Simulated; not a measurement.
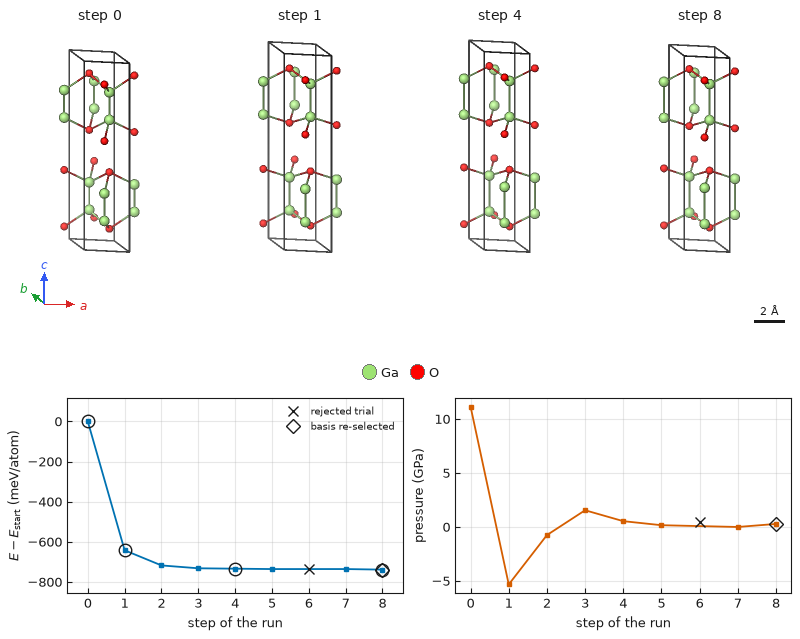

Frames of a relaxation of solid GaO (a generated structure, set up in P6_3/mmc) (coarse preliminary run), marked on the history of the run. A ball-and-stick model of the cell of the calculation, seen slightly off an axis.

Computed with DFT PBE, scalar-relativistic, plane waves, PAW.

The input:
```yaml
crystal:
  lattice:
    - [3.074007657, 0.0, 0.0]
    - [-1.5370038285, 2.6621687224, 0.0]
    - [0.0, 0.0, 13.077261157]
  atoms:
    - { symbol: Ga, position: [0.3333333333, 0.6666666667, 0.177] }
    - { symbol: Ga, position: [0.6666666667, 0.3333333333, 0.677] }
    - { symbol: Ga, position: [0.3333333333, 0.6666666667, 0.323] }
    - { symbol: Ga, position: [0.6666666667, 0.3333333333, 0.823] }
    - { symbol: O, position: [0.3333333333, 0.6666666667, 0.6] }
    - { symbol: O, position: [0.6666666667, 0.3333333333, 0.1] }
    - { symbol: O, position: [0.3333333333, 0.6666666667, 0.9] }
    - { symbol: O, position: [0.6666666667, 0.3333333333, 0.4] }
basis:
  ecutwfc: 420
kpoints:
  mp_grid: { grid: [6, 6, 2] }
hamiltonian:
  xc: pbe
scf:
  occupations: { method: gaussian, width: 0.1 }
output:
  forces: true
  stress: true
  eigenvalues: true
relax:
  adjacent_minimum: "off"
  f_tol: 0.05
  max_steps: 80
  cell: { stress_tol: 0.5 }
```

Launched with:
```bash
dft run input.yaml --threads 2 --pin off --max-ram 6144MiB --backend cpu --events-out ev --progress --plain --runs-dir out
```

**What happens along the run?**

The largest moves relative to the cell, 0.27 Å, are those of Ga1, Ga2, Ga3 and Ga4. Ga3 goes along +c. By element the largest moves are Ga 0.27 Å, O 0.04 Å. Cell: a = b 3.074 → 3.107 Å (+1.1 %), c 13.077 → 13.439 Å (+2.8 %). Volume +5.0 %. Among the contacts that change: Ga1–Ga3 1.909 → 2.503 Å, Ga1–O6 2.041 → 1.934 Å. Among the angles between lasting bonds that change: Ga1–O6–Ga1 97.7° → 106.9°, O6–Ga1–O6 97.7° → 106.9°, Ga3–Ga1–O6 119.6° → 112.0°. The space group stays P6_3/mmc (No. 194). Over 6 accepted moves (8 points after the start) the energy falls by 738 meV per atom. Largest force component: 13 eV/Å at the start, 0.0011 eV/Å at the end. Pressure: 11.15 GPa at the start and 0.28 GPa at the end. The line search rejected the trial step at point 6 of the run, counted from 0. At 1 point the geometry stayed and the basis and grid were re-selected for the new cell (energy shift of 2.8 meV per atom at most each time). The run took 26 s on 2 threads of Arm Neoverse V2, with other jobs on the host, peak memory 0.42 GiB. Energy changes below include the shifts from bases selected anew. From step 0 to 1: Ga and O atoms move most (0.16 Å), volume +13.9 %, energy −642 meV per atom. From step 1 to 4: Ga atoms move most (0.09 Å), volume −6.2 %, energy −91.7 meV per atom. From step 4 to 8: O atoms move most (0.05 Å), volume −1.7 %, energy −4.7 meV per atom.

```json
{"step": "0", "E − E(0), meV/atom": "0.00", "largest force component, eV/Å": "13.3400", "pressure, GPa": "11.15", "volume, Å³/atom": "13.377", "note": ""}
{"step": "1", "E − E(0), meV/atom": "-641.94", "largest force component, eV/Å": "2.5016", "pressure, GPa": "-5.32", "volume, Å³/atom": "15.232", "note": ""}
{"step": "2", "E − E(0), meV/atom": "-717.39", "largest force component, eV/Å": "1.1453", "pressure, GPa": "-0.75", "volume, Å³/atom": "14.440", "note": ""}
{"step": "3", "E − E(0), meV/atom": "-731.67", "largest force component, eV/Å": "0.1857", "pressure, GPa": "1.55", "volume, Å³/atom": "14.265", "note": ""}
{"step": "4", "E − E(0), meV/atom": "-733.61", "largest force component, eV/Å": "0.1059", "pressure, GPa": "0.54", "volume, Å³/atom": "14.294", "note": ""}
{"step": "5", "E − E(0), meV/atom": "-735.54", "largest force component, eV/Å": "0.0800", "pressure, GPa": "0.17", "volume, Å³/atom": "13.941", "note": ""}
{"step": "6", "E − E(0), meV/atom": "-735.59", "largest force component, eV/Å": "0.0794", "pressure, GPa": "0.46", "volume, Å³/atom": "13.903", "note": "rejected"}
{"step": "7", "E − E(0), meV/atom": "-735.49", "largest force component, eV/Å": "0.0006", "pressure, GPa": "0.00", "volume, Å³/atom": "14.045", "note": ""}
{"step": "8", "E − E(0), meV/atom": "-738.31", "largest force component, eV/Å": "0.0011", "pressure, GPa": "0.28", "volume, Å³/atom": "14.045", "note": "same geometry, new basis"}
```

Limits of the set-up: without a dispersion correction the spacing of layers or molecules that only dispersion holds together is unreliable.
